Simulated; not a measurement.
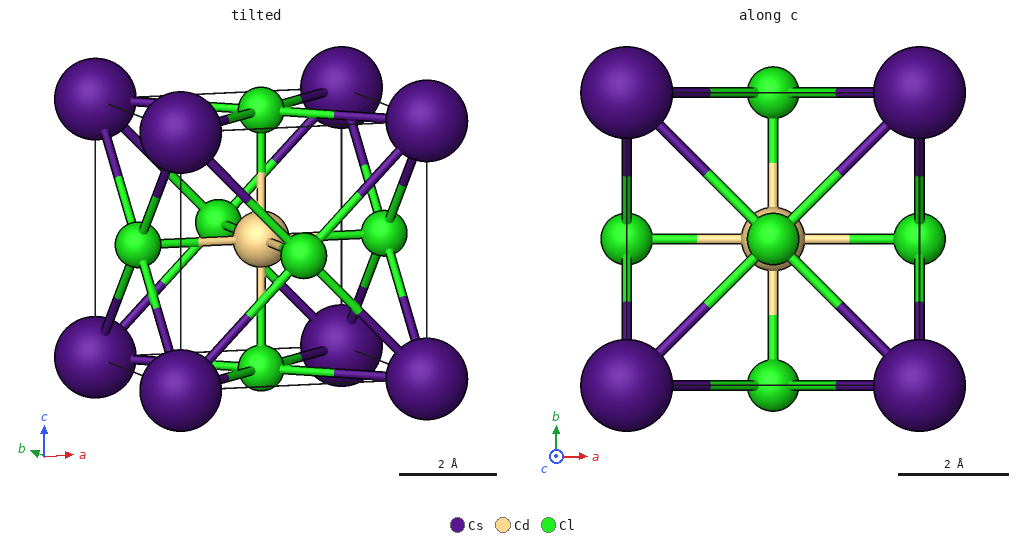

The crystal in a ball-and-stick representation, seen slightly off an axis and along the c axis. The conventional unit cell is drawn as a box. Cell: a = 5.37 Å, b = 5.37 Å, c = 5.37 Å, α = 90.00°, β = 90.00°, γ = 90.00°.

The structure is a generated cell, made by putting these elements into a known structure type (the compound may or may not exist in this form); no relaxation was done. It was run through an electronic-structure code as a DFT input.

Explain the picture.

Chemical formula CsCdCl3. The symmetry is that of Pm-3m (No. 221), on a primitive cubic lattice. In terms of structure types, this is cubic perovskite. There are 5 atoms in the cell: 1 Cs, 1 Cd, 3 Cl. Each Cs has twelve Cl in a cuboctahedral arrangement at about 3.8 Å. The coordination shell of Cd holds six Cl in an octahedral arrangement at about 2.7 Å. The neighbours of Cl are four Cs and two Cd in a distorted octahedral arrangement (about 3.8 Å to Cs, 2.7 Å to Cd). The bonds build a three-dimensional framework.

Calculation details: DFT, PAW plane waves, HSE06; a 420 eV plane-wave basis, 2×2×2 k-mesh, Gaussian smearing of 0.026 eV, no spin polarisation.

What does the calculation say: metal or gapped?

A semiconductor at this level, with a gap of 2.99 eV on the k-mesh.

How are the electrons shared out in a Bader analysis?

Cs +0.90 e; Cd +1.27 e; Cl -0.72 e.

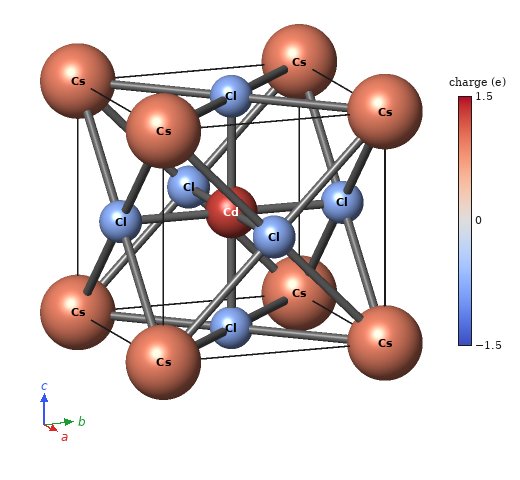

The atoms coloured by those charges. The run's cell of 5 atoms is drawn.

Is the structure relaxed at this level of theory?

No. All forces vanish to within 0.01 eV/Å. The pressure is -1.3 GPa, so the cell would contract.

Time and hardware: the run behind this (5 atoms in its input) needed 25 s of wall time on 2 threads (processor not recorded). The program was a development build.
